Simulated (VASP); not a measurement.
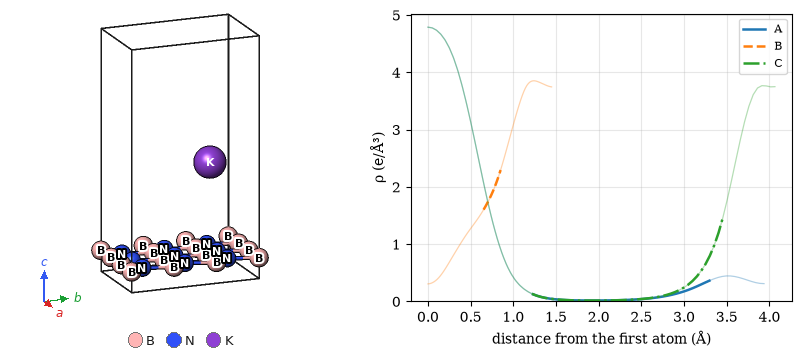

Figure. KB₉N₉ (slab). Valence charge density (pseudo) along straight lines between neighbouring atoms. Thin, pale parts lie inside the atomic spheres. The structure is drawn too.

Spin-polarised.

All numbers below come from Kohn-Sham DFT of a periodic cell, PBEsol, VASP PAW PBE potentials, recommended in VASP.

The density is the valence pseudo-density of a PAW calculation; it isn't the true density close to the nuclei.

**Which curve belongs to which contact (B–N, K–B and K–N)? The first atom named is at distance zero.**

Curve A: K–B (3.94 Å): the density is about 0.02 e/Å³ at the midpoint. Curve B: B–N (1.45 Å): the density is about 1.8 e/Å³ at the midpoint. Curve C: K–N (4.06 Å): the density is about 0.02 e/Å³ at the midpoint.

Run time: the PBEsol single point behind this (19 atoms in its input) needed 5.9 min of wall time on one MPI rank of Intel Xeon 6975P-C (Granite Rapids). The command was `mpirun -np 1 vasp_std > vasp.out`. The host was shared with other jobs.
